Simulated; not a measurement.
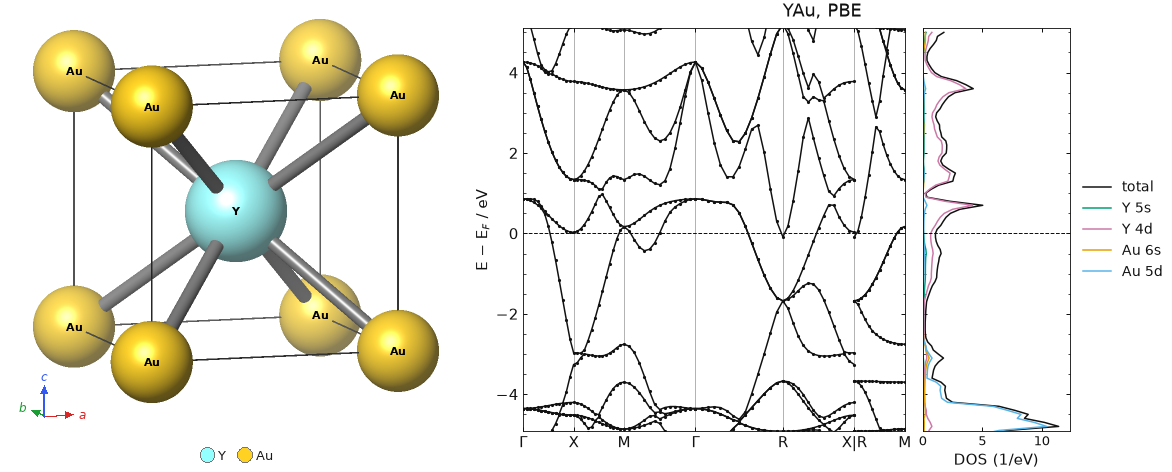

Band structure and density of states, beside the structure. Energies are counted from the Fermi level. The partial curves are projected on Löwdin-orthogonalised atomic shells.

This input was run:

```
crystal:
  lattice:
    - [3.6044736879, 0.0, 0.0]
    - [0.0, 3.6044736879, 0.0]
    - [0.0, 0.0, 3.6044736879]
  atoms:
    - { symbol: "Y", position: [0.5, 0.5, 0.5] }
    - { symbol: Au, position: [0.0, 0.0, 0.0] }
basis:
  ecutwfc: 420
kpoints:
  mp_grid: { grid: [16, 16, 16] }
  band_path:
    path:
      - [[0.0, 0.0, 0.0], [0.0, 0.5, 0.0], [0.5, 0.5, 0.0], [0.0, 0.0, 0.0], [0.5, 0.5, 0.5], [0.0, 0.5, 0.0]]
      - [[0.5, 0.5, 0.5], [0.5, 0.5, 0.0]]
    npoints: 14
hamiltonian:
  xc: pbe
scf:
  occupations: { method: gaussian, width: 0.1 }
  n_extra_bands: 6
output:
  forces: true
  stress: true
  eigenvalues: true
  populations: true
  dos: { projected: true, de: 0.02, nscf_kmesh: { grid: [20, 20, 20] } }
  bader: true
  write_density: true
  write_potential: true
  elf: true
  volumetric_format: npy
```

Run as:
```bash
dft run input.yaml --threads 1 --pin off --max-ram 2048MiB --backend cpu --events-out ev --progress --plain --runs-dir out
```

Metal, semiconductor or insulator?

Answer. A metal: bands cross the Fermi level along this path.

What is the density of states at the Fermi level?

Answer. The density of states at the Fermi level is about 1.2 per eV and cell (mean within 0.25 eV), or 0.6 per atom.

On which lines of the path do bands cross the Fermi level?

Answer. Bands cross the Fermi level on every line of the path.

Which states dominate at the Fermi level?

Answer. By projected weight, the states within 0.3 eV of the Fermi level are Y 4d (80 %); the projections cover about 80 % of the total there.

Spin-orbit coupling is left out, which matters for Au.

The PBE single point behind this (2 atoms in its input) took 25 s on one thread of Arm Neoverse V2, with a peak memory of 0.51 GiB. The host was shared with other jobs. The program was a development build.
